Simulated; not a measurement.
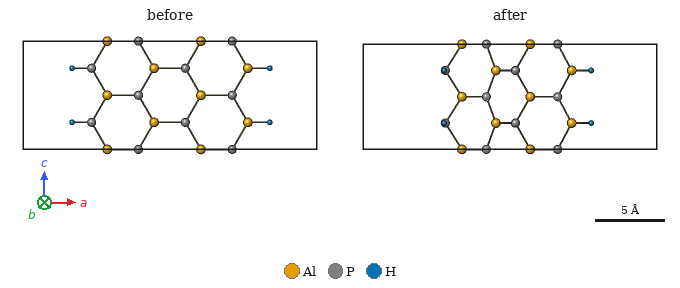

The structure of a wire of composition Al₂P₂H before (left) and after (right) a relaxation, at one scale.

Style: ball-and-stick. Shown: the 2 repeat of the cell, with the vacuum cut short, along the b axis.

Case: zigzag ribbon, 4 formula units a period, edges capped with H, edge spins parallel.

These are results of DFT PBE, scalar-relativistic, plane waves, PAW, not measurements. Set-up: plane-wave cutoff 420 eV; k-point mesh 1 × 1 × 14; occupations gaussian; smearing width 0.05 eV; collinear spin; cell relaxed at fixed a, b, alpha, beta, gamma; force threshold 0.02 eV/Å; at most 45 steps.

Summarise the run.

The largest move relative to the centre of the atoms is that of an H atom, 2.76 Å. Largest moves by element: H 2.76 Å, P 1.94 Å, Al 1.18 Å. Along the periodic axis the drawn cell goes c 7.879 → 7.662 Å (−2.8 %). Among the contacts that change: Al–P 2.274 → 2.338 Å, Al–P 2.274 → 2.316 Å, Al–P 2.274 → 2.294 Å, Al–H 1.600 → 1.591 Å. Bond angles that change, for instance: Al–P–Al 120.0° → 85.3°, Al–P–Al 120.0° → 91.6°, Al–P–Al 120.0° → 102.5°. After 34 accepted moves (40 points after the start) the energy has fallen by 0.464 eV per cell of the calculation. The largest force component goes from 0.52 to 0.013 eV/Å. The line search rejected the trial steps at points 8, 12, 21, 26, 31 of the run, counted from 0. At 1 point the geometry stayed and the basis and grid were re-selected for the new cell (energy shift of 1.3 meV per cell of the calculation at most each time). The program noted that the starting moments weren't kept.

The PBE cell relaxation behind this (10 atoms in its input) took 34 min of wall time on 4 threads of Intel Xeon at 2.5 GHz (Skylake/Cascade Lake), with a peak memory of 1.4 GiB. Launch command: `dft run input.yaml --threads 4 --pin off --max-ram 11264MiB --backend cpu --events-out ev --progress --plain --runs-dir out`. The host was shared, so the time is rough. The program was a development build.
